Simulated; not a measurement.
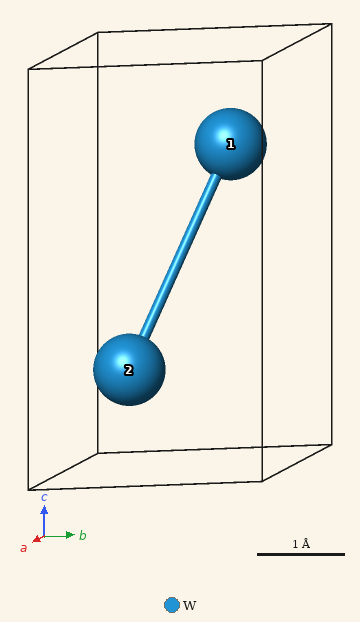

The structure as given in the input (ball-and-stick view of the cell of the calculation, seen slightly off an axis; atoms are numbered from 1 in the order of the input). Near neighbours in the crystal (not all of them lie inside the picture): W has 12 W at 2.78 to 2.95 Å.

**Run report: W, band-structure calculation**

- system: W (P6₃/mmc, 2 atoms in the cell)
- method: DFT PBE, spin-orbit coupling, plane waves, PAW

The structure was made by a generator; it need not be a known phase. Figures and captions count atoms from 1; the log counts them from 0 in places.

**Output**
```
scf.n_extra_bands = 26 over 28 filled bands (N_el = 28.0): the run solves 54 bands
Engine: dft, aarch64-unknown-linux-gnu
Pseudopotentials: kind: paw_fr
Pseudopotential: W, paw_fr, valence charge 14, recommended cutoff 420 eV (normal), W.paw#standard-fr
Functional definition: PBE
  parameter kappa = 0.804
  parameter beta = 0.06672455060314922
  exchange = pbe_x(kappa = kappa, mu = beta*pi^2/3)
  correlation = pbe_c(beta = beta)
non-collinear run that drives no moment, with spin-orbit: no starting moment large enough to seed its density (crystal.atoms[].spin), no starting occupations that ask for one, no magnetisation constraint and no magnetic field, so the semilocal B_xc is pinned to zero
Crystal: 2 atoms, lattice volume = 33.127 Å³
Basis set: ecut = 600 eV, 1135 PW (Γ), exchange–correlation on 50×50×90 points (8 copies of the dense FFT grid, shifted against one another)
Bands: 54, of which v1, the nominal top of the filled ones, is band 28 counted from 1 (27 counted from 0)
Symmetry: 24 space group operations + 24 with time reversal
Magnetic group: BNS 194.264 (UNI 1494), of the structure as read, at distance tolerance 3.2e-5 Å
k-points: 185 of 2592
Projection manifold: j_resolved (fully-relativistic pseudo-atomic orbitals)
Non-local potential: W, projectors of the file, l = 0: 3, l = 1: 4, l = 2: 4, l = 3: 2
PAW form: soft (Blöchl's): semilocal exchange-correlation on the pseudo side does not see the compensation charge
PAW one-centre angular grid: W, 590 points (default); XC on 64 Gauss nodes
Initial density: read from a saved state, or passed on in memory by an earlier SCF of this step, an earlier step, the calling program or the single point that the run made first
Initial wavefunctions: pseudopotential atomic-orbital guess
Functional: x = pbe(κ = 0.804, μ = 0.2195149727645171), c = pbe(β = 0.06672455060314922)
iter 1 solved again at ethr=6.77e-8 eV; its pass at ethr=3.10e-3 eV (dr2=1.89e-5 eV) is discarded
SCF iter   1: F=—  HF=-20818.033857 eV  |F-HF|=—  |Δ(HF+E_count)|=         —  Δρ=6.05e-7  dr2=4.46e-11  dr2_m=0.00e0 (ungated)  ethr=6.77e-8  |M|=0.00e0 ∫|m|=0.00e0 μB  |m|>n=0.0e0 m-floor=0.0e0 τ_xc=0.0e0  β_m=0.30  ⟨swp⟩=4.1  Hψ=36886  notcnv=0  defer=2
eigensolver tolerance schedule: the retry pair's looser diagonalisation over-reported the residual by 424768.20 of it (diagonalisation noise at an unbounded share of the residual, at the tolerance the schedule requests for it); recorded, not acted on — ethr = c·dr2/N_el stays at c = 1.0e-1
preconditioner: auto → Kerker (q_TF=auto, 2.653 Å⁻¹)  [metal: Δε(μ)=0.007 eV  Ē_g=12.782 eV  σ=0.050 eV  W_gap=0.08  n_scr=10 (ndim 8)  ℏωp=22.3 eV  f_vac=0.000  D(μ)=1.77/eV (n_scr^D=22)]
spin=Noncollinear: Kerker preconditioning applied to the charge; magnetization (m_x, m_y, m_z) channels mix plain (no charge-response kernel on spin).
SCF iter   2: F=-20818.033857 eV  HF=-20818.033857 eV  |F-HF|=2.55e-11  |Δ(HF+E_count)|=   2.15e-7  Δρ=1.94e-7  dr2=2.98e-12  dr2_m=0.00e0 (ungated)  ethr=1.00e-12  |M|=0.00e0 ∫|m|=0.00e0 μB  |m|>n=0.0e0 m-floor=0.0e0 τ_xc=0.0e0  ⟨swp⟩=7.2  Hψ=19871  notcnv=0
SCF 1 converged in 2 iterations: F = -20818.033857 eV  dr2 = 2.98e-12
  greatest PAW one-centre occupation: 1.000 electrons in one spin orbital (limit 2), on the W atom at site 1 (counted from 0), in its partial waves of l = 0
NSCF: frozen V_eff on 93 k-points
NSCF: frozen V_eff on 525 k-points
SCF converged after 2 iterations
Magnetization: |M| = 0.0000 μB,  M = (+0.0000, +0.0000, +0.0000) μB
Absolute magnetization: 0.0000 μB (∫|m|)
  site 0: m = (+0.0000, +0.0000, +0.0000) μB, |m| = 0.0000 μB  (R = 1.15 Å)
  site 1: m = (+0.0000, +0.0000, +0.0000) μB, |m| = 0.0000 μB  (R = 1.15 Å)
Free energy (F): -20818.033857 eV
Harris-Foulkes:  -20818.033857 eV  (|F-HF|=2.55e-11)
Internal energy: -20818.031647 eV  (E = F + TS)
E sigma→0 (E₀):  -20818.032752 eV
Entropy (-TS):   -0.002210 eV (-1.105 meV/atom)
Fermi energy:    21.186653 eV
--- Per-component energies (eV) ---
  E_band       = -196.173427
  E_kinetic    = 897.490639
  E_local      = -1266.862650  (includes V_loc(G=0)·N_el)
  E_nonlocal   = -7.850235
  E_hartree    = 452.165528
  E_xc         = -532.142700
  E_vxc        = -475.892646  (∫ρ·V_xc dr)
  E_paw        = -17166.375874  (= ΣΔE_a)
  E_vpaw       = -247.389634  (= ΣTr[D̂ρ^β])
  E_aug_tail   = -0.000017  (compensation charges beyond the density's cutoff)
  E_ewald      = -3194.456337
  E_smearing   = -0.002210  (= −TS)
  E_closure    = -0.000000  (closes the sum)
  Σ components = -20818.033857   (vs F -20818.033857, Δ=0.00e0)
--- Forces (eV/Å), atoms counted from 1 ---
  atom   1  W      0.00000000     0.00000000    -0.00000000
  atom   2  W     -0.00000000    -0.00000000     0.00000000
  max |Σ_I F_I| component: 4.63e-18 eV/Å
--- Stress (GPa, compression-positive) ---
        0.007466       0.000000       0.000000
        0.000000       0.007466      -0.000000
        0.000000      -0.000000       0.008243
  P = ⅓ Tr σ = 0.0077 GPa (0.077 kbar)
--- Band table (eV; the first three rows and the last of 185) ---
  k-point 0: bands = ["-52.3741", "-52.3741", "-52.3034", "-52.3034", "-23.6639", "-23.6639", "-23.4369", "-23.4369", "-14.2534", "-14.2534", "-13.4825", "-13.4825", "-13.3960", "-13.3960", "-13.2837", "-13.2837", "12.1551", "12.1551", "15.3279", "15.3279", "19.5074", "19.5074", "20.4282", "20.4282", "20.8094", "20.8094", "20.9610", "20.9610", "21.0554", "21.0554", "21.6585", "21.6585", "23.0169", "23.0169", "23.3913", "23.3913", "25.1942", "25.1942", "25.6837", "25.6837", "29.9830", "29.9830", "34.4040", "34.4040", "34.7279", "34.7279", "36.8210", "36.8210", "41.9897", "41.9897", "42.0286", "42.0286", "42.0622", "42.0622"]
  k-point 1: bands = ["-52.3714", "-52.3714", "-52.3061", "-52.3061", "-23.6551", "-23.6551", "-23.4454", "-23.4454", "-14.2262", "-14.2262", "-13.5142", "-13.5142", "-13.3918", "-13.3918", "-13.2880", "-13.2880", "12.3033", "12.3033", "15.2864", "15.2864", "19.4423", "19.4423", "20.4132", "20.4132", "20.4958", "20.4958", "20.9119", "20.9119", "21.0237", "21.0237", "21.5904", "21.5904", "23.1664", "23.1664", "23.5226", "23.5226", "25.1927", "25.1927", "25.6545", "25.6545", "30.5107", "30.5107", "33.8892", "33.8892", "35.5280", "35.5280", "36.4562", "36.4562", "40.7571", "40.7571", "41.1695", "41.1695", "43.1892", "43.1892"]
  k-point 2: bands = ["-52.3638", "-52.3638", "-52.3138", "-52.3138", "-23.6301", "-23.6301", "-23.4696", "-23.4696", "-14.1480", "-14.1480", "-13.6035", "-13.6035", "-13.3797", "-13.3797", "-13.3002", "-13.3002", "12.7277", "12.7277", "15.1173", "15.1173", "19.2779", "19.2779", "19.8292", "19.8292", "20.3931", "20.3931", "20.7846", "20.7846", "20.9745", "20.9745", "21.4214", "21.4214", "23.5515", "23.5515", "23.8772", "23.8772", "25.1308", "25.1308", "25.5359", "25.5359", "31.8426", "31.8426", "33.5827", "33.5827", "35.7106", "35.7106", "36.5061", "36.5061", "40.0003", "40.0003", "40.4155", "40.4155", "42.8022", "42.8022"]
  k-point 184: bands = ["-52.2282", "-52.2282", "-52.2282", "-52.2282", "-23.8252", "-23.8252", "-23.8225", "-23.8225", "-14.4237", "-14.4237", "-14.2812", "-14.2812", "-14.0326", "-14.0326", "-13.8910", "-13.8910", "17.6657", "17.6657", "17.7910", "17.7910", "18.2383", "18.2383", "18.4389", "18.4389", "19.6300", "19.6300", "19.8654", "19.8654", "21.6654", "21.6654", "21.9950", "21.9950", "25.4445", "25.4445", "25.5586", "25.5586", "30.5455", "30.5455", "30.5779", "30.5779", "30.8583", "30.8583", "30.9803", "30.9803", "33.7088", "33.7088", "33.9730", "33.9730", "39.6793", "39.6793", "40.0228", "40.0228", "40.7474", "40.7474"]
--- Löwdin populations: 2 sites ---
  site symbol       q [e]
     0      W     13.8574
     1      W     13.8574
  spilling = 0.010183 (of n_electrons = 28.000000)
--- Bader charges: 2 sites ---
  site symbol  charge [e]  shift [e]  m_x [muB]  m_y [muB]  m_z [muB]
     0      W      0.0000     0.0000     0.0000     0.0000     0.0000
     1      W      0.0000     0.0000     0.0000     0.0000     0.0000
  estimated error of the sums over rays = 1.0e-4 e
```

**File populations.tsv**
```
# site	symbol	l	j	q
# orbitals = lowdin
# n_electrons = 28.000000
# spilling = 0.010183
0	W	0_5S	0.5	1.965073
0	W	0_6S	0.5	0.913222
0	W	1_5P	0.5	1.997589
0	W	1_5P	1.5	3.990943
0	W	2_5D	1.5	2.310419
0	W	2_5D	2.5	2.680186
1	W	0_5S	0.5	1.965073
1	W	0_6S	0.5	0.913222
1	W	1_5P	0.5	1.997589
1	W	1_5P	1.5	3.990943
1	W	2_5D	1.5	2.310419
1	W	2_5D	2.5	2.680186
```

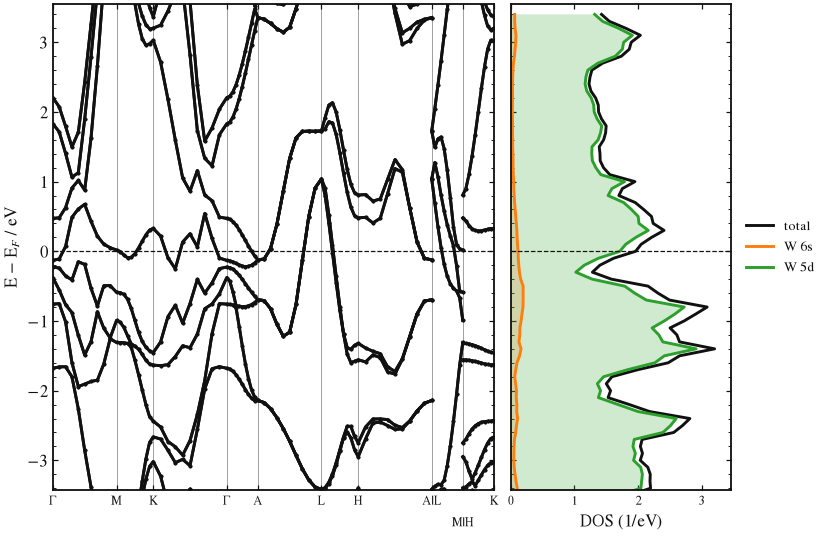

Band structure along Γ–M–K–Γ–A–L–H–A|L–M|H–K and density of states (projected on Löwdin-orthogonalised atomic shells), with energies from the Fermi level. Bands cross the Fermi level: a metal at this level of theory.

This output came from the following input.

**The input**
```yaml
crystal:
  lattice:
    - [2.7827174531, 0.0, 0.0]
    - [-1.3913587266, 2.4099040059, 0.0]
    - [0.0, 0.0, 4.9397756019]
  atoms:
    - { symbol: W, position: [0.3333333333, 0.6666666667, 0.75] }
    - { symbol: W, position: [0.6666666667, 0.3333333333, 0.25] }
basis:
  ecutwfc: 600
  ecutrho_ratio: 5
kpoints:
  mp_grid: { grid: [18, 18, 8] }
  band_path:
    path:
      - [[0.0, 0.0, 0.0], [0.5, 0.0, 0.0], [0.33333333, 0.33333333, 0.0], [0.0, 0.0, 0.0], [0.0, 0.0, 0.5], [0.5, 0.0, 0.5], [0.33333333, 0.33333333, 0.5], [0.0, 0.0, 0.5]]
      - [[0.5, 0.0, 0.5], [0.5, 0.0, 0.0]]
      - [[0.33333333, 0.33333333, 0.5], [0.33333333, 0.33333333, 0.0]]
    npoints: 10
hamiltonian:
  xc: pbe
scf:
  occupations: { method: gaussian, width: 0.05 }
  n_extra_bands: 26
output:
  forces: true
  stress: true
  eigenvalues: true
  populations: true
  dos: { projected: true, de: 0.02, nscf_kmesh: { grid: [27, 27, 12] } }
  bader: true
magnetization:
  noncollinear: true
  spin_orbit: true
checkpoint:
  read: start.run
  write: ck
  compress: false
  write_wavefunctions: false
  write_every: 100000
```

**Summary**

```json
{"quantity": "outcome", "value": "converged"}
{"quantity": "space group (tolerance 0.01 Å)", "value": "P6₃/mmc (194)"}
{"quantity": "electrons treated", "value": "28"}
{"quantity": "free energy", "value": "−20818.0339 eV"}
{"quantity": "Fermi energy", "value": "21.187 eV"}
{"quantity": "gap on the k-point mesh", "value": "none (metallic)"}
{"quantity": "net moment of the cell", "value": "0.00 μB"}
{"quantity": "integrated absolute moment", "value": "0.00 μB"}
{"quantity": "pressure", "value": "0.01 GPa"}
{"quantity": "largest force (length of the vector)", "value": "under 0.001 eV/Å"}
{"quantity": "hardware", "value": "4 threads of an Arm (aarch64) CPU, shared host"}
{"quantity": "wall time", "value": "88 s (CPU time 5.8 min)"}
{"quantity": "peak memory", "value": "1.8 GiB"}
```
